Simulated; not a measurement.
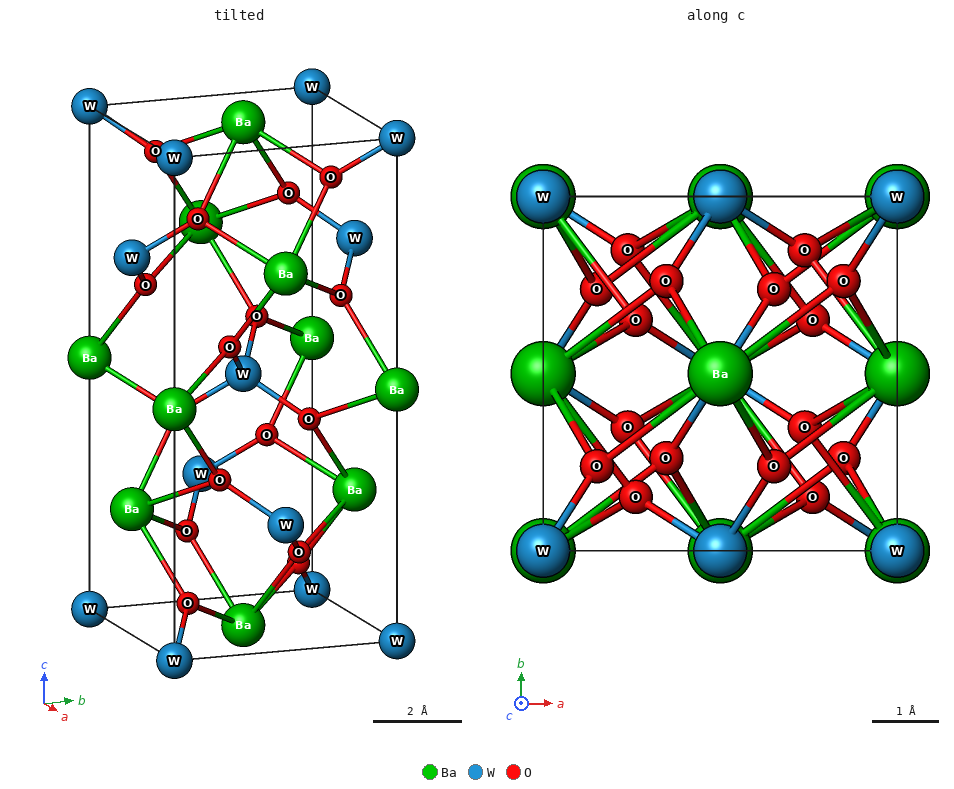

Crystal structure, ball-and-stick style, seen slightly off an axis and along the c axis. The wireframe shows the conventional unit cell. Cell: a = 5.45 Å, b = 5.45 Å, c = 11.82 Å, α = 90.00°, β = 90.00°, γ = 90.00°.

The picture shows a generated cell, made by putting these elements into a known structure type (the compound may or may not exist in this form); the geometry isn't optimised. The program was used for an electronic-structure calculation on it.

**Caption:**

The compound is BaWO₄. It is body-centred tetragonal, space group I4_1/a (No. 88). The cell has 24 atoms, namely 4 Ba, 4 W, 16 O. The Ba atoms are each bonded to eight O at about 2.6 Å. W bonds to four O in a tetrahedral arrangement at about 1.8 Å. The coordination shell of O holds two Ba and one W (about 2.6 Å to Ba, 1.8 Å to W). With all bonds counted the structure is a three-dimensional framework. Leaving out the bonds to Ba, what remains is separate WO4 groups.

Run with DFT, PAW plane waves, PBE and these settings: a plane-wave cutoff of 420 eV, k-points about 0.25 Å⁻¹ apart, Gaussian smearing of 0.21 eV, no spin polarisation.

**Does it come out as a metal, or with a gap?**

An insulator at this level, with a gap of 4.05 eV on the k-mesh.

**What charge does Bader's analysis assign to each element?**

Ba +1.62 e; W +2.80 e; O -1.10 e.

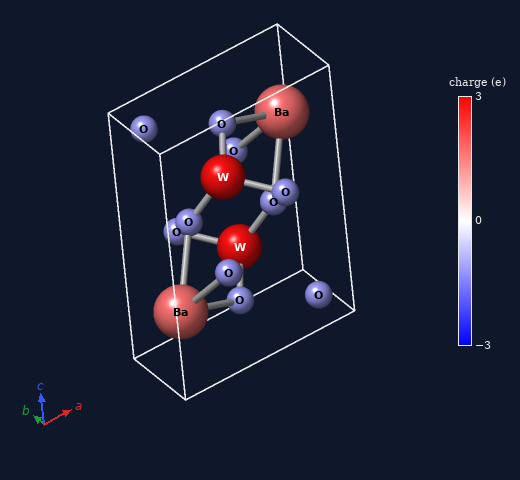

The atoms coloured by those charges. The run's cell of 12 atoms is drawn, so axes and origin can differ from the first picture.

**Are forces and stress small enough to call this relaxed?**

No. The largest force is 2.34 eV/Å, on O. The pressure is 7.0 GPa, so the cell would expand.

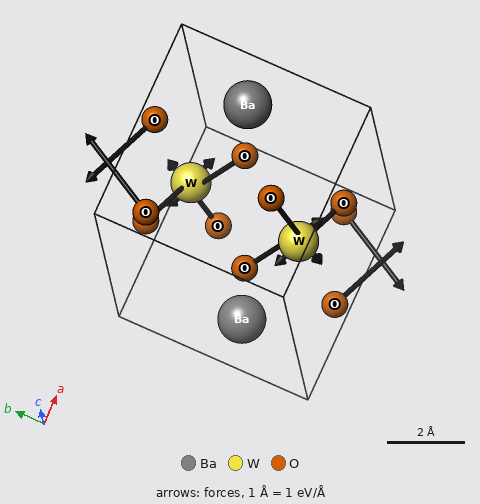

The forces as arrows. The run's cell of 12 atoms is drawn, so axes and origin can differ from the first picture.

The run behind this (12 atoms in its input) needed 2.4 min of wall time on one thread (processor not recorded). The program was a development build.
